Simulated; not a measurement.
Geometry relaxation, with input and output: As

The run: geometry relaxation of As (2 atoms in the cell). Method and program: DFT, PBE, all-electron LAPW, non-relativistic, no spin polarisation.

It belongs to a series of runs on one base structure; here: hcp relaxed, LAPW. Figures and captions count atoms from 1; the log counts them from 0 in places.

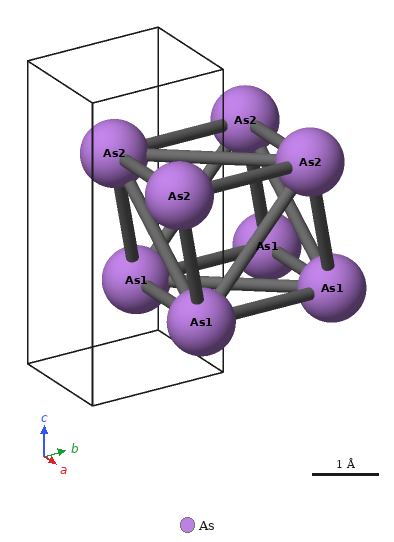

Fig. 1: The starting structure (ball-and-stick view of the cell of the calculation, repeated 2 × 2 × 1, seen slightly off an axis; atoms are numbered from 1 in the order of the input). Near neighbours in the crystal (not all of them lie inside the picture): As has 12 As at 2.96 to 3.05 Å.

**Results in brief**

```tsv
quantity	value
outcome	converged
space group (tolerance 0.01 Å)	P6₃/mmc (194)
electrons in bands	46
free energy	−121668.7466 eV
Fermi energy	13.188 eV
pressure	0.01 GPa
final volume	38.57 Å³
largest force (length of the vector) at the end	under 0.001 eV/Å
final cell	a = 3.063 Å, b = 3.063 Å, c = 4.747 Å, α = 90.00°, β = 90.00°, γ = 120.00°
hardware	1 thread of Arm Neoverse V1, 24 GiB of memory available, shared host
wall time	88 s
peak memory	0.47 GiB
```

**The input**
```yaml
crystal:
  lattice:
    - [3.0532622704, 0.0, 0.0]
    - [-1.5266311352, 2.6442026906, 0.0]
    - [0.0, 0.0, 4.7628345834]
  atoms:
    - { symbol: As, position: [0.3333333333, 0.6666666667, 0.25] }
    - { symbol: As, position: [0.6666666667, 0.3333333333, 0.75] }
kpoints:
  mp_grid: { grid: [16, 16, 9] }
scf:
  occupations: { method: fermi_dirac, width: 0.05 }
hamiltonian:
  xc: pbe
  pseudopotentials:
    kind: all_electron
    lapw: { basis_error: 0.0005 }
    relativity: none
output:
  forces: true
  stress: true
  eigenvalues: true
  populations: true
relax:
  f_tol: 0.005
  max_steps: 25
  cell: {}
```

Launched with:
```bash
dft run input.yaml --threads 1 --pin off --max-ram 3072MiB --backend cpu --events-out ev --progress --plain --runs-dir out
```

**What the program printed**
```
The last accepted step is kept in [file] (removed where the run ends without a failure and the disk answers)
As: projections on atomic orbitals take those of the free atom 1s2 2s2 2p6 3s2 3p6 3d10 4s2 4p3, of charge +0.00 (hamiltonian.pseudopotentials.projection_atoms)
LAPW: plane waves up to 7.550 Å⁻¹, error target 5.0e-4 eV per atom; As in spheres of 1.437 Å, 23 of its electrons in bands, Dirac shells [] (how accurate: hamiltonian.pseudopotentials.lapw.basis_error, Limitations)
Engine: dft, aarch64-unknown-linux-gnu
Pseudopotentials: kind: all_electron
Pseudopotential: As, LAPW, valence charge 23, lapw/all_electron/none/As, Schrödinger's equation, point nucleus
Functional definition: PBE
  parameter kappa = 0.804
  parameter beta = 0.06672455060314922
  exchange = pbe_x(kappa = kappa, mu = beta*pi^2/3)
  correlation = pbe_c(beta = beta)
Crystal: 2 atoms, lattice volume = 38.452 Å³
Basis set: ecut = 217.1633752237924 eV, 287 PW (Γ), exchange–correlation at level 2
Bands: 28, of which v1, the nominal top of the filled ones, is band 23 counted from 1 (22 counted from 0)
Symmetry: 24 space group operations
Space group: P63/mmc (ITA 194), of the structure as read, at distance tolerance 3.4e-5 Å
k-points: 150 of 2304
Non-local potential: As, projectors of the file, none
Initial density: superposition of atomic densities (chi_scale 0.1, normalization cell)
Initial wavefunctions: plane waves of lowest kinetic energy (no species holds an atomic orbital)
Functional: x = pbe(κ = 0.804, μ = 0.2195149727645171), c = pbe(β = 0.06672455060314922)
iter 1 solved again at ethr=1.52e-5 eV; its pass at ethr=1.00e-1 eV (dr2=6.99e-3 eV) is discarded
SCF iter   1: F=—  HF=-121668.759236 eV  |F-HF|=—  |Δ(HF+E_count)|=         —  Δρ=5.86e-3  dr2=7.02e-3  ethr=1.52e-5  ⟨swp⟩=3.4  Hψ=28980  notcnv=0
preconditioner: auto → Kerker (q_TF=auto, 2.811 Å⁻¹)  [metal: Δε(μ)=0.016 eV  Ē_g=10.857 eV  σ=0.050 eV  W_gap=0.08  n_scr=22 (ndim 8)  ℏωp=18.9 eV  f_vac=0.000  D(μ)=0.93/eV (n_scr^D=2)]
SCF iter   2: F=—  HF=-121668.747235 eV  |F-HF|=—  |Δ(HF+E_count)|=   1.20e-2  Δρ=3.44e-3  dr2=2.84e-3  ethr=1.52e-5  ⟨swp⟩=2.0  Hψ=12488  notcnv=0
SCF iter   3: F=—  HF=-121668.746265 eV  |F-HF|=—  |Δ(HF+E_count)|=   9.70e-4  Δρ=1.57e-3  dr2=7.67e-4  ethr=6.18e-6  ⟨swp⟩=2.0  Hψ=12508  notcnv=0
SCF iter   4: F=—  HF=-121668.746133 eV  |F-HF|=—  |Δ(HF+E_count)|=   1.32e-4  Δρ=8.93e-4  dr2=2.86e-4  ethr=1.67e-6  ⟨swp⟩=2.0  Hψ=12488  notcnv=0
iter 5 solved again at ethr=1.43e-8 eV; its pass at ethr=6.22e-7 eV (dr2=6.57e-6 eV) is discarded
SCF iter   5: F=—  HF=-121668.746265 eV  |F-HF|=—  |Δ(HF+E_count)|=   1.32e-4  Δρ=1.36e-4  dr2=6.53e-6  ethr=1.43e-8  ⟨swp⟩=2.0  Hψ=21170  notcnv=0
SCF iter   6: F=—  HF=-121668.746266 eV  |F-HF|=—  |Δ(HF+E_count)|=   1.08e-6  Δρ=3.37e-5  dr2=2.95e-7  ethr=1.42e-8  ⟨swp⟩=2.0  Hψ=12485  notcnv=0
SCF iter   7: F=-121668.746266 eV  HF=-121668.746266 eV  |F-HF|=7.20e-9  |Δ(HF+E_count)|=   1.78e-7  Δρ=6.49e-6  dr2=1.47e-8  ethr=6.42e-10  ⟨swp⟩=3.0  Hψ=13016  notcnv=0
SCF 1 converged in 7 iterations: F = -121668.746266 eV  dr2 = 1.47e-8
relax step   1: F+E_penalty+E_count = -121668.74626648 eV  Δ(F+E_penalty+E_count) = +0.000e0 eV  max|allowed force component| = 9.252e-18 eV/Å  Δτ_max = 0.0000 Å  P = +0.259 GPa  Ω = 38.452 Å³  (7 SCF iters, accepted)
Crystal: 2 atoms, lattice volume = 38.681 Å³
Basis set: ecut = 216.30572317918183 eV, 287 PW (Γ), exchange–correlation at level 2
Initial density: handed on by an earlier stage of this run
Initial wavefunctions: those handed on with the density
iter 1 solved again at ethr=6.06e-9 eV; its pass at ethr=1.00e-1 eV (dr2=2.79e-6 eV) is discarded
SCF iter   1: F=—  HF=-121668.746513 eV  |F-HF|=—  |Δ(HF+E_count)|=         —  Δρ=1.70e-4  dr2=1.26e-5  ethr=6.06e-9  ⟨swp⟩=5.8  Hψ=27560  notcnv=0
eigensolver tolerance schedule calibrated: the retry pair's looser diagonalisation under-reported the residual by θ = 0.78 (0.11/decade); ethr = c·dr2/N_el runs at the constant in force after the calibration composes with the one it found (an armed cap, an earlier calibration), c = 8.6e-2
preconditioner: auto → Kerker (q_TF=auto, 2.808 Å⁻¹)  [metal: Δε(μ)=0.057 eV  Ē_g=10.834 eV  σ=0.050 eV  W_gap=0.28  n_scr=22 (ndim 8)  ℏωp=18.9 eV  f_vac=0.000  D(μ)=0.99/eV (n_scr^D=2)]
SCF iter   2: F=—  HF=-121668.746511 eV  |F-HF|=—  |Δ(HF+E_count)|=   2.21e-6  Δρ=1.17e-4  dr2=6.17e-6  ethr=6.06e-9  ⟨swp⟩=2.0  Hψ=12483  notcnv=0
SCF iter   3: F=—  HF=-121668.746510 eV  |F-HF|=—  |Δ(HF+E_count)|=   8.71e-7  Δρ=3.56e-5  dr2=6.03e-7  ethr=6.06e-9  ⟨swp⟩=2.1  Hψ=12500  notcnv=0
SCF iter   4: F=—  HF=-121668.746510 eV  |F-HF|=—  |Δ(HF+E_count)|=   1.01e-7  Δρ=1.47e-5  dr2=1.01e-7  ethr=1.13e-9  ⟨swp⟩=2.0  Hψ=12483  notcnv=0
iter 5 solved again at ethr=3.60e-12 eV; its pass at ethr=1.89e-10 eV (dr2=1.93e-9 eV) is discarded
SCF iter   5: F=-121668.746510 eV  HF=-121668.746510 eV  |F-HF|=1.18e-9  |Δ(HF+E_count)|=   1.20e-8  Δρ=2.62e-6  dr2=1.93e-9  ethr=3.60e-12  ⟨swp⟩=2.0  Hψ=21075  notcnv=0
SCF 2 converged in 5 iterations: F = -121668.746510 eV  dr2 = 1.93e-9
relax step   2: F+E_penalty+E_count = -121668.74651024 eV  Δ(F+E_penalty+E_count) = -2.438e-4 eV  max|allowed force component| = 6.361e-18 eV/Å  Δτ_max = 0.0000 Å  P = -0.216 GPa  Ω = 38.681 Å³  (5 SCF iters, accepted)
Crystal: 2 atoms, lattice volume = 38.599 Å³
Basis set: ecut = 216.61533323735443 eV, 287 PW (Γ), exchange–correlation at level 2
iter 1 solved again at ethr=1.66e-10 eV; its pass at ethr=1.00e-1 eV (dr2=7.63e-8 eV) is discarded
SCF iter   1: F=—  HF=-121668.746589 eV  |F-HF|=—  |Δ(HF+E_count)|=         —  Δρ=3.67e-5  dr2=6.03e-7  ethr=1.66e-10  ⟨swp⟩=6.2  Hψ=27549  notcnv=0
preconditioner: auto → Kerker (q_TF=auto, 2.809 Å⁻¹)  [metal: Δε(μ)=0.048 eV  Ē_g=10.847 eV  σ=0.050 eV  W_gap=0.24  n_scr=22 (ndim 8)  ℏωp=18.9 eV  f_vac=0.000  D(μ)=1.00/eV (n_scr^D=2)]
SCF iter   2: F=—  HF=-121668.746589 eV  |F-HF|=—  |Δ(HF+E_count)|=   5.39e-8  Δρ=2.51e-5  dr2=2.98e-7  ethr=1.66e-10  ⟨swp⟩=2.1  Hψ=12496  notcnv=0
SCF iter   3: F=-121668.746589 eV  HF=-121668.746589 eV  |F-HF|=2.74e-8  |Δ(HF+E_count)|=   4.60e-8  Δρ=8.98e-6  dr2=4.24e-8  ethr=1.66e-10  ⟨swp⟩=2.7  Hψ=12673  notcnv=0
SCF 3 converged in 3 iterations: F = -121668.746589 eV  dr2 = 4.24e-8
relax step   3: F+E_penalty+E_count = -121668.74658905 eV  Δ(F+E_penalty+E_count) = -7.880e-5 eV  max|allowed force component| = 4.626e-18 eV/Å  Δτ_max = 0.0000 Å  P = -0.045 GPa  Ω = 38.599 Å³  (3 SCF iters, accepted)
Crystal: 2 atoms, lattice volume = 38.575 Å³
Basis set: ecut = 216.70422867104867 eV, 287 PW (Γ), exchange–correlation at level 2
iter 1 solved again at ethr=1.87e-10 eV; its pass at ethr=1.00e-1 eV (dr2=8.62e-8 eV) is discarded
SCF iter   1: F=—  HF=-121668.746601 eV  |F-HF|=—  |Δ(HF+E_count)|=         —  Δρ=4.75e-5  dr2=1.08e-6  ethr=1.87e-10  ⟨swp⟩=6.1  Hψ=27817  notcnv=0
eigensolver tolerance schedule calibrated: the retry pair's looser diagonalisation under-reported the residual by θ = 0.92 (0.11/decade); ethr = c·dr2/N_el runs at the constant in force after the calibration composes with the one it found (an armed cap, an earlier calibration), c = 9.0e-2
preconditioner: auto → Kerker (q_TF=auto, 2.810 Å⁻¹)  [metal: Δε(μ)=0.040 eV  Ē_g=10.850 eV  σ=0.050 eV  W_gap=0.19  n_scr=22 (ndim 8)  ℏωp=18.9 eV  f_vac=0.000  D(μ)=1.01/eV (n_scr^D=2)]
SCF iter   2: F=—  HF=-121668.746601 eV  |F-HF|=—  |Δ(HF+E_count)|=   1.08e-7  Δρ=3.30e-5  dr2=5.37e-7  ethr=1.87e-10  ⟨swp⟩=2.8  Hψ=12675  notcnv=0
SCF iter   3: F=-121668.746601 eV  HF=-121668.746601 eV  |F-HF|=5.26e-8  |Δ(HF+E_count)|=   8.83e-8  Δρ=1.01e-5  dr2=5.36e-8  ethr=1.87e-10  ⟨swp⟩=3.0  Hψ=12949  notcnv=0
SCF 4 converged in 3 iterations: F = -121668.746601 eV  dr2 = 5.36e-8
relax step   4: F+E_penalty+E_count = -121668.74660097 eV  Δ(F+E_penalty+E_count) = -1.193e-5 eV  max|allowed force component| = 2.891e-19 eV/Å  Δτ_max = 0.0000 Å  P = +0.005 GPa  Ω = 38.575 Å³  (3 SCF iters, accepted)
iter 1 solved again at ethr=2.11e-10 eV; its pass at ethr=1.00e-1 eV (dr2=9.70e-8 eV) is discarded
SCF iter   1: F=—  HF=-121668.746601 eV  |F-HF|=—  |Δ(HF+E_count)|=         —  Δρ=9.78e-6  dr2=4.87e-8  ethr=2.11e-10  ⟨swp⟩=7.3  Hψ=29990  notcnv=0  reapply=65
SCF iter   2: F=-121668.746601 eV  HF=-121668.746601 eV  |F-HF|=3.81e-9  |Δ(HF+E_count)|=   5.74e-8  Δρ=7.02e-6  dr2=2.57e-8  ethr=1.06e-10  ⟨swp⟩=2.0  Hψ=12483  notcnv=0
SCF 5 converged in 2 iterations: F = -121668.746601 eV  dr2 = 2.57e-8
relax step   5: F+E_penalty+E_count = -121668.74660119 eV  Δ(F+E_penalty+E_count) = -2.139e-7 eV  max|allowed force component| = 2.313e-18 eV/Å  Δτ_max = 0.0000 Å  P = +0.005 GPa  Ω = 38.575 Å³  stress off target by 1.28e-2 GPa  SCF on the basis re-selected at this cell (its energy is not comparable with the rows above)  (2 SCF iters)
```

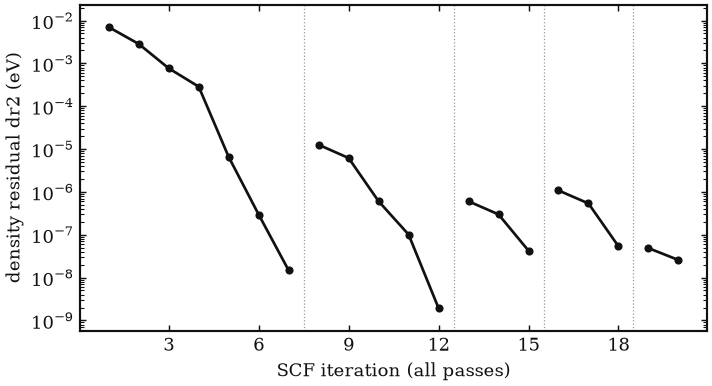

Fig. 2: Convergence of the self-consistent field: density residual dr2 against the SCF iteration. The dotted lines part the SCF passes of the relaxation: geometry steps, rejected trials and re-solves on a re-selected basis. The 5 passes take 2 to 7 iterations each, 20 in all.

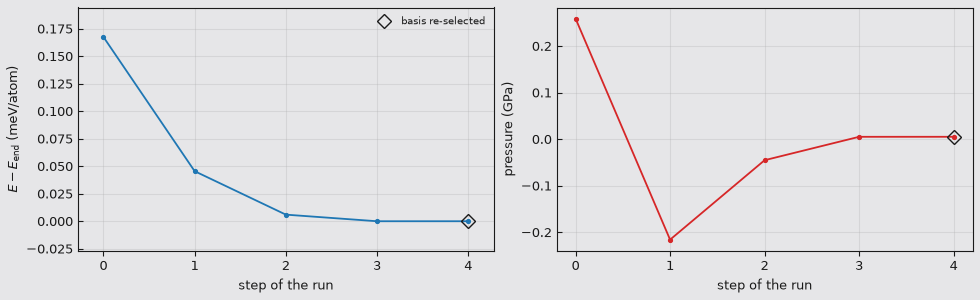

Fig. 3: Progress of the relaxation, step by step (the first geometry is step 0 here and step 1 in the log). The atoms keep their places relative to the cell (all moves are under 0.005 Å). Cell: a = b 3.053 → 3.063 Å (+0.3 %), c 4.763 → 4.747 Å (−0.3 %). Volume +0.3 %. Distances before and after: As1–As1 3.053 → 3.063 Å. The space group stays P6_3/mmc (No. 194). Over 3 geometry steps the energy falls by 0.2 meV per atom. All forces vanish by symmetry, so only the cell relaxes. Pressure: 0.26 GPa at the start and 0.01 GPa at the end. A last SCF at the same geometry on a re-selected plane-wave basis shifts the energy by next to nothing (0.0 meV per atom). (Atoms are counted from 1 in the order of the input.)

```
basis re-selected at this cell: Δ(F+E_penalty+E_count) = -2.139e-7 eV, ΔP = +0.000 GPa vs the last step (what re-selecting the basis moved, after the strain that the cell walked since its last selection, with what the two solves' SCF thresholds leave and, on support functions, any second-order correction that the steps lacked; it is no measure of the basis error at this ecutwfc). This SCF's stress stands 1.28e-2 GPa from its target on what of the cell is left free (relax.cell.stress_tol is 5.00e-2 GPa) and its largest allowed force component is 2.31e-18 eV/Å (relax.f_tol is 5.00e-3 eV/Å): within both
SCF converged after 2 iterations
Free energy (F): -121668.746601 eV
Harris-Foulkes:  -121668.746601 eV  (|F-HF|=3.81e-9)
Internal energy: -121668.738129 eV  (E = F + TS)
E sigma→0 (E₀):  -121668.742365 eV
Entropy (-TS):   -0.008472 eV (-4.236 meV/atom)
Fermi energy:    13.188269 eV
--- Per-component energies (eV) ---
  E_band       = -2453.331202
  E_kinetic    = 121590.547121
  E_xc         = -4505.396102
  E_electrostatic = -238753.889148  (all electrons and nuclei)
  E_smearing   = -0.008472  (= −TS)
  E_closure    = 0.000000  (closes the sum)
  E_atoms      = -121660.451313  (free atoms, spherical and without spin; not in F)
  Σ components = -121668.746601   (vs F -121668.746601, Δ=0.00e0)
  Basis errors (estimates in eV, not in F): energy 1.2e-4 per atom: plane waves 1.2e-4 (6.4e-5 summed), levels above the bands 2.0e-76, relativity 0.0e0, radial functions 1.7e-6, core shells 2.5e-12; eigenvalues (radial functions only) 7.3e-6; not estimated: angular momenta, meshes, grids; target (lapw.basis_error) 5.0e-4; muffin-tin radii As 1.439 Å
--- Forces (eV/Å), atoms counted from 1 ---
  atom   1  As    -0.00000000    -0.00000000     0.00000000
  atom   2  As    -0.00000000     0.00000000     0.00000000
  max |Σ_I F_I| component: 3.47e-18 eV/Å
--- Stress (GPa, compression-positive) ---
        0.012829      -0.000000       0.000000
        0.000000       0.012829       0.000000
        0.000000       0.000000      -0.010190
  P = ⅓ Tr σ = 0.0052 GPa (0.052 kbar)
--- Band table (eV; the first three rows and the last of 150) ---
  k-point 0: bands = ["-166.3521", "-166.3520", "-114.7005", "-114.6998", "-114.6910", "-114.6910", "-114.6908", "-114.6908", "-24.1689", "-24.1679", "-24.1646", "-24.1646", "-24.1578", "-24.1578", "-24.1558", "-24.1558", "-24.1381", "-24.1381", "-1.6074", "3.4733", "6.5794", "16.4579", "16.4579", "18.3522", "18.3522", "19.6076", "21.8574", "24.5996"]
  k-point 1: bands = ["-166.3521", "-166.3520", "-114.7004", "-114.6998", "-114.6910", "-114.6910", "-114.6908", "-114.6908", "-24.1688", "-24.1679", "-24.1652", "-24.1652", "-24.1564", "-24.1564", "-24.1564", "-24.1564", "-24.1383", "-24.1383", "-1.5290", "2.9906", "7.2088", "16.5129", "16.5129", "18.3033", "18.3033", "19.0418", "21.9314", "24.6321"]
  k-point 2: bands = ["-166.3521", "-166.3520", "-114.7004", "-114.6999", "-114.6909", "-114.6909", "-114.6908", "-114.6908", "-24.1687", "-24.1679", "-24.1659", "-24.1659", "-24.1582", "-24.1582", "-24.1532", "-24.1532", "-24.1391", "-24.1391", "-1.2943", "2.0752", "8.5617", "16.6736", "16.6736", "17.6340", "18.1540", "18.1540", "22.1527", "24.4282"]
  k-point 149: bands = ["-166.3520", "-166.3520", "-114.7001", "-114.7001", "-114.6911", "-114.6911", "-114.6911", "-114.6911", "-24.1734", "-24.1732", "-24.1625", "-24.1547", "-24.1466", "-24.1458", "-24.1427", "-24.1421", "-24.1388", "-24.1374", "4.1455", "4.3148", "8.0575", "8.2030", "9.3355", "9.9730", "16.6666", "16.9611", "22.7202", "22.9165"]
--- Relaxed structure (4 steps of the walk, 4 accepted, 1 SCFs on fresh bases) ---
  F+E_penalty+E_count = -121668.74660119 eV   max|allowed force component| = 2.313e-18 eV/Å   (the final SCF, on the basis selected at the relaxed cell)
  cell:  # Å, volume = 38.5748 Å³
    - [3.0632956368899134, 0.0, 0.0]
    - [-1.5316478184449567, 2.6528918408486963, 0.0]
    - [0.0, 0.0, 4.746731772656956]
  atoms:
    - { symbol: As, position: [0.33333333333333337, 0.6666666666666667, 0.25] }
    - { symbol: As, position: [0.6666666666666667, 0.33333333333333337, 0.75] }
--- Löwdin populations: 2 sites ---
  site symbol       q [e]
     0     As     32.9424
     1     As     32.9424
  spilling = 0.001745 (of n_electrons = 66.000000)
```

**File populations.tsv**
```
# site	symbol	l	j	q
# orbitals = lowdin
# n_electrons = 66.000000
# spilling = 0.001745
# projection_atom_As: 1s2 2s2 2p6 3s2 3p6 3d10 4s2 4p3
0	As	0_1S	-	1.999999
0	As	0_2S	-	1.999939
0	As	0_3S	-	1.998623
0	As	0_4S	-	1.896449
0	As	1_2P	-	5.999998
0	As	1_3P	-	5.999278
0	As	1_4P	-	3.048543
0	As	2_3D	-	9.999597
1	As	0_1S	-	1.999999
1	As	0_2S	-	1.999939
1	As	0_3S	-	1.998623
1	As	0_4S	-	1.896449
1	As	1_2P	-	5.999998
1	As	1_3P	-	5.999278
1	As	1_4P	-	3.048543
1	As	2_3D	-	9.999597
```

**Trajectory as extended XYZ (Å, eV, eV/Å), 5 frames, from step=1 to step=5**
```
2
Lattice="3.0533 0.0000 0.0000 -1.5266 2.6442 0.0000 0.0000 0.0000 4.7628" Properties=species:S:1:pos:R:3:forces:R:3 step=1 energy=-121668.74627 pressure_GPa=0.26
As    0.0000    1.7628    1.1907    0.0000   0.0000   0.0000
As    1.5266    0.8814    3.5721    0.0000   0.0000   0.0000
2
Lattice="3.0643 0.0000 0.0000 -1.5322 2.6538 0.0000 0.0000 0.0000 4.7567" Properties=species:S:1:pos:R:3:forces:R:3 step=2 energy=-121668.74651 pressure_GPa=-0.22
As    0.0000    1.7692    1.1892    0.0000   0.0000   0.0000
As    1.5322    0.8846    3.5675    0.0000   0.0000   0.0000
2
Lattice="3.0628 0.0000 0.0000 -1.5314 2.6525 0.0000 0.0000 0.0000 4.7511" Properties=species:S:1:pos:R:3:forces:R:3 step=3 energy=-121668.74659 pressure_GPa=-0.05
As    0.0000    1.7683    1.1878    0.0000   0.0000   0.0000
As    1.5314    0.8842    3.5633    0.0000   0.0000   0.0000
2
Lattice="3.0633 0.0000 0.0000 -1.5316 2.6529 0.0000 0.0000 0.0000 4.7467" Properties=species:S:1:pos:R:3:forces:R:3 step=4 energy=-121668.74660 pressure_GPa=0.01
As    0.0000    1.7686    1.1867    0.0000   0.0000   0.0000
As    1.5316    0.8843    3.5600    0.0000   0.0000   0.0000
2
Lattice="3.0633 0.0000 0.0000 -1.5316 2.6529 0.0000 0.0000 0.0000 4.7467" Properties=species:S:1:pos:R:3:forces:R:3 step=5 energy=-121668.74660 pressure_GPa=0.01
As    0.0000    1.7686    1.1867    0.0000   0.0000   0.0000
As    1.5316    0.8843    3.5600    0.0000   0.0000   0.0000
```
